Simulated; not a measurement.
# Geometry relaxation of Al$_{2}$GaN$_{3}$ (part 1 of 2)

System: Al$_{2}$GaN$_{3}$ (P3m1, 6 atoms in the cell).
Method: DFT PBE, scalar-relativistic, plane waves, PAW, no spin polarisation.

The structure was made by a generator, so it may or may not be a known phase.

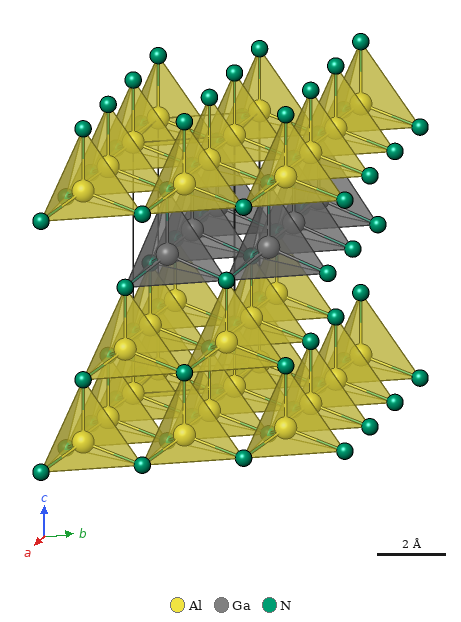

The input geometry (polyhedral view of the cell of the calculation, repeated 3 × 2 × 1, seen slightly off an axis; polyhedra are completed across the faces of the cell).

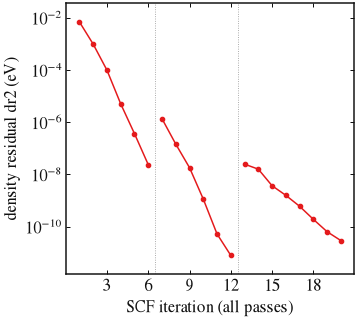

Convergence of the self-consistent field: density residual dr2 against the SCF iteration. The dotted lines part the SCF passes of the relaxation: geometry steps, rejected trials and re-solves on a re-selected basis. The passes take 6, 6 and 8 iterations.

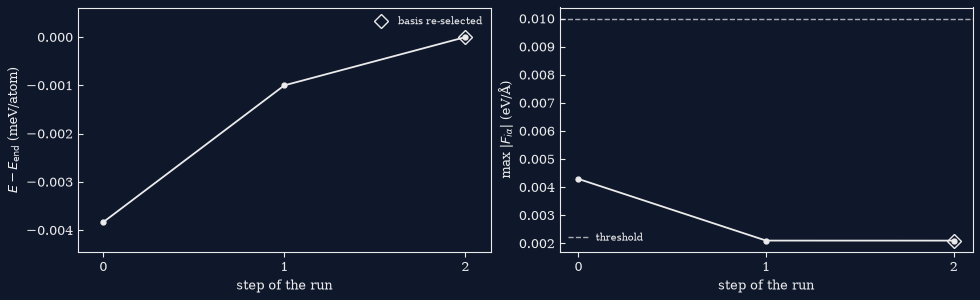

Progress of the relaxation, step by step (the first geometry is step 0 here and step 1 in the log). The energy rises by next to nothing (0.0 meV per atom) in 1 geometry step. The largest force component goes from 0.0043 to 0.0021 eV/Å. The pressure goes from 0.04 to 0.02 GPa. No atom moves by more than 0.005 Å relative to the cell. The space group stays P3m1 (No. 156). A last SCF at the same geometry on a re-selected plane-wave basis shifts the energy by +0.0 meV per atom. (Atoms are counted from 1 in the order of the input.)

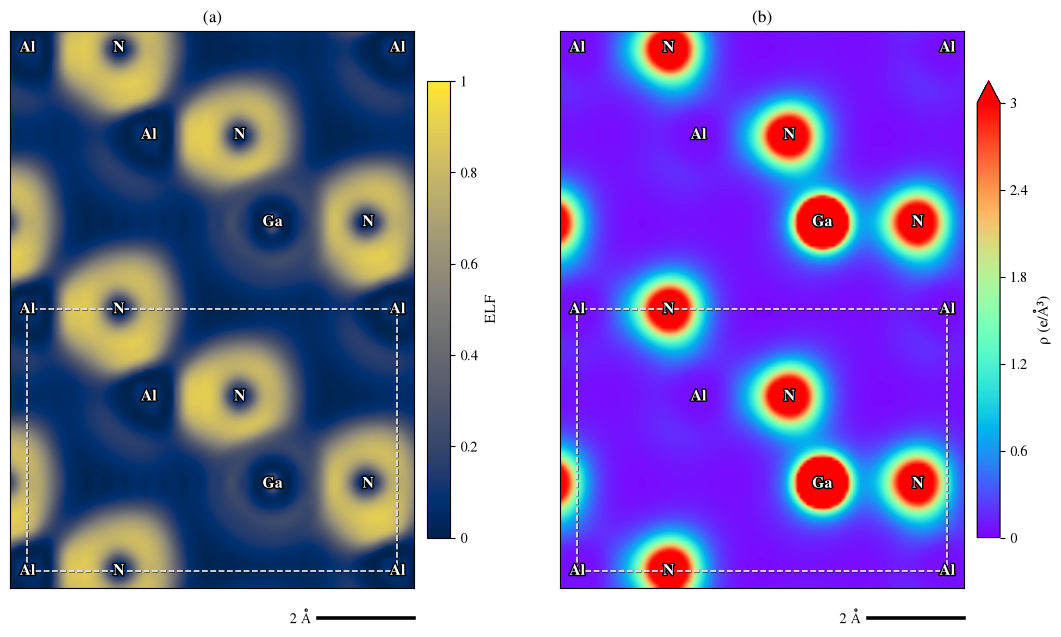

(a) electron localisation function; (b) valence pseudo-density on the (110) plane of the conventional cell. The section cuts through Al, Ga and N sites. Al–N (1.90 Å): ρ is about 0.69 e/Å³ halfway; the ELF peaks at about 0.90 between the atoms (a polar covalent bond). Ga–N (1.95 Å): ρ is about 0.74 e/Å³ halfway; the ELF is about 0.45 at the midpoint. Away from the nuclei the density in this plane falls to 0.04 e/Å³ at its lowest. In a PAW calculation such maps are meaningful between the atoms, not at the nuclei.

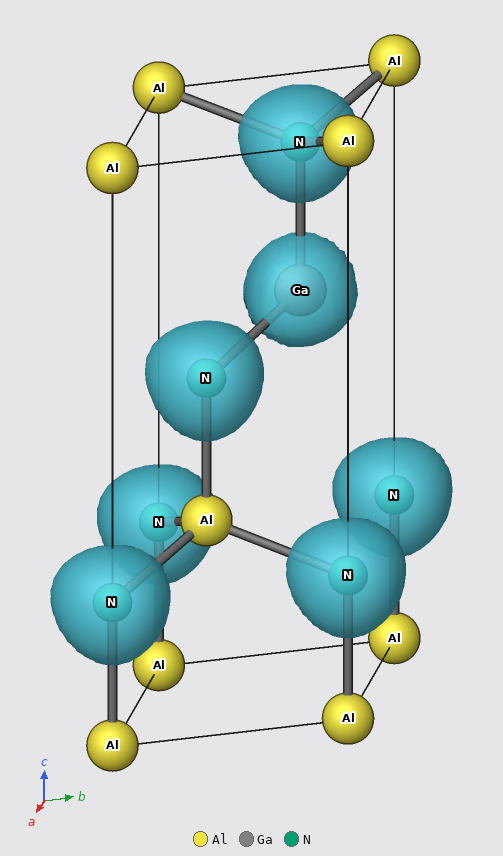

Isosurface of the valence charge density (pseudo) at 1 e/Å³ (cyan), seen at an oblique angle. Sticks mark near contacts. The outline is the cell set on symmetry axes. At this value the density breaks into separate islands; it holds about 55 % of the electrons treated as valence (semicore included). It is pinched off along the Al–N (1.90 Å) and Ga–N (1.95 Å) contacts. On the grid the lowest density along these lines, outside the cores, is 0.57 e/Å³ (Al–N, 1.90 Å) and 0.73 e/Å³ (Ga–N, 1.95 Å).

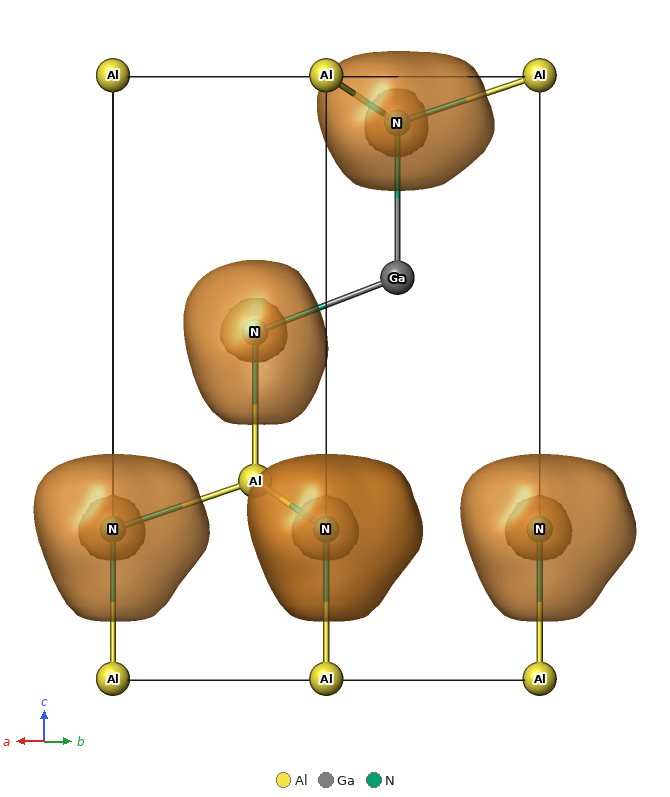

Isosurface of the ELF at 0.65 (orange), seen along [110]. Core shells and regions of very low density are left out. Sticks mark near contacts. The outline is the cell set on symmetry axes. Ga–N (1.95 Å): the ELF is about 0.45 at the midpoint.

The input that produced these results follows, with the program's output.

Input:
```yaml
crystal:
  lattice:
    - [3.1478123471, 0.0, 0.0]
    - [-1.5739061735, 2.7260854589, 0.0]
    - [0.0, 0.0, 7.7096011535]
  atoms:
    - { symbol: Al, position: [0.0, 0.0, 0.0024155417] }
    - { symbol: Al, position: [0.6666666667, 0.3333333333, 0.3304089177] }
    - { symbol: Ga, position: [0.3333333333, 0.6666666667, 0.6670829314] }
    - { symbol: "N", position: [0.3333333333, 0.6666666667, 0.9235811255] }
    - { symbol: "N", position: [0.6666666667, 0.3333333333, 0.5764720068] }
    - { symbol: "N", position: [0.0, 0.0, 0.2500394768] }
basis:
  ecutwfc: 420
kpoints:
  mp_grid: { grid: [12, 12, 4] }
hamiltonian:
  xc: pbe
scf:
  occupations: { method: gaussian, width: 0.02 }
output:
  forces: true
  stress: true
  eigenvalues: true
  write_density: true
  write_potential: true
  elf: true
  volumetric_format: npy
relax:
  adjacent_minimum: "off"
  f_tol: 0.01
  max_steps: 80
  cell: { stress_tol: 0.05 }
```

Launched with:
```bash
dft run input.yaml --threads 1 --pin off --max-ram 2560MiB --backend cpu --events-out ev --progress --plain --runs-dir out
```

The program's output:
```
Engine: dft, aarch64-unknown-linux-gnu
Pseudopotentials: kind: paw
Pseudopotential: Al, paw, valence charge 3, recommended cutoff 420 eV (normal), Al.paw
Pseudopotential: Ga, paw, valence charge 13, recommended cutoff 420 eV (normal), Ga.paw
Pseudopotential: N, paw, valence charge 5, recommended cutoff 420 eV (normal), N.paw
Functional definition: PBE
  parameter kappa = 0.804
  parameter beta = 0.06672455060314922
  exchange = pbe_x(kappa = kappa, mu = beta*pi^2/3)
  correlation = pbe_c(beta = beta)
Crystal: 6 atoms, lattice volume = 66.158 Å³
Basis set: ecut = 420 eV, 1261 PW (Γ), exchange–correlation on 48×48×108 points (8 copies of the dense FFT grid, shifted against one another)
Bands: 23, of which v1, the nominal top of the filled ones, is band 17 counted from 1 (16 counted from 0)
Symmetry: 6 space group operations
Space group: P3m1 (ITA 156), of the structure as read, at distance tolerance 4.0e-5 Å
k-points: 69 of 576 (time reversal used)
Non-local potential: Al, projectors of the file, l = 0: 2, l = 1: 2, l = 2: 1
Non-local potential: Ga, projectors of the file, l = 0: 2, l = 1: 2, l = 2: 3, l = 3: 1
Non-local potential: N, projectors of the file, l = 0: 2, l = 1: 2, l = 2: 1
PAW form: soft (Blöchl's): semilocal exchange-correlation on the pseudo side does not see the compensation charge
PAW one-centre angular grid: Al, 110 points (default); XC on 64 Gauss nodes
PAW one-centre angular grid: Ga, 590 points (default); XC on 64 Gauss nodes
PAW one-centre angular grid: N, 110 points (default); XC on 64 Gauss nodes
Initial density: superposition of atomic densities (neutral atoms: chi_scale 0, normalization atom), corrected by the library's trained network
Initial wavefunctions: pseudopotential atomic-orbital guess
Functional: x = pbe(κ = 0.804, μ = 0.2195149727645171), c = pbe(β = 0.06672455060314922)
SCF iter   1: F=—  HF=-6016.296243 eV  |F-HF|=—  |Δ(HF+E_count)|=         —  Δρ=1.70e-3  dr2=6.82e-3  ethr=1.77e-3  ⟨swp⟩=6.3  Hψ=7897  notcnv=0  defer=1
preconditioner: auto → none  [insulator: Δε(μ)=2.879 eV  Ē_g=14.930 eV  σ=0.020 eV  W_gap=1.00  n_scr=10 (ndim 8)  ℏωp=26.6 eV  f_vac=0.000  D(μ)=0.00/eV (n_scr^D=0)  ε∞_Penn≈4.2]
SCF iter   2: F=—  HF=-6016.295019 eV  |F-HF|=—  |Δ(HF+E_count)|=   1.22e-3  Δρ=7.82e-4  dr2=9.60e-4  ethr=2.01e-5  ⟨swp⟩=2.2  Hψ=2935  notcnv=0  defer=123
SCF iter   3: F=—  HF=-6016.294854 eV  |F-HF|=—  |Δ(HF+E_count)|=   1.65e-4  Δρ=2.89e-4  dr2=9.68e-5  ethr=2.82e-6  ⟨swp⟩=2.8  Hψ=2809  notcnv=0  defer=123
SCF iter   4: F=—  HF=-6016.294724 eV  |F-HF|=—  |Δ(HF+E_count)|=   1.30e-4  Δρ=1.11e-4  dr2=4.96e-6  ethr=2.85e-7  ⟨swp⟩=2.0  Hψ=2447  notcnv=0  defer=123
SCF iter   5: F=—  HF=-6016.294724 eV  |F-HF|=—  |Δ(HF+E_count)|=   3.47e-7  Δρ=2.78e-5  dr2=3.59e-7  ethr=1.46e-8  ⟨swp⟩=2.0  Hψ=2497  notcnv=0  defer=123
SCF iter   6: F=-6016.294724 eV  HF=-6016.294724 eV  |F-HF|=1.73e-8  |Δ(HF+E_count)|=   6.45e-8  Δρ=6.64e-6  dr2=2.34e-8  ethr=2.94e-10  ⟨swp⟩=11.8  Hψ=11262  notcnv=0
SCF 1 converged in 6 iterations: F = -6016.294724 eV  dr2 = 2.34e-8
  greatest PAW one-centre occupation: 0.995 electrons in one spin orbital (limit 2), on the Ga atom at site 2 (counted from 0), in its partial waves of l = 2
relax step   1: F+E_penalty+E_count = -6016.29472439 eV  Δ(F+E_penalty+E_count) = +0.000e0 eV  max|allowed force component| = 4.292e-3 eV/Å  Δτ_max = 0.0000 Å  P = +0.039 GPa  Ω = 66.158 Å³  (6 SCF iters, dr2 threshold 1.00e-7 eV, accepted)
Crystal: 6 atoms, lattice volume = 66.165 Å³
Initial density: handed on by an earlier stage of this run
Initial wavefunctions: those handed on with the density
iter 1 solved again at ethr=3.23e-9 eV; its pass at ethr=3.10e-3 eV (dr2=1.10e-6 eV) is discarded
```

Cost: the PBE cell relaxation behind this (6 atoms in its input) took 42 s (wall time) on one thread of Arm Neoverse V1, with a peak memory of 0.42 GiB. The host was shared with other jobs. The program was a development build.
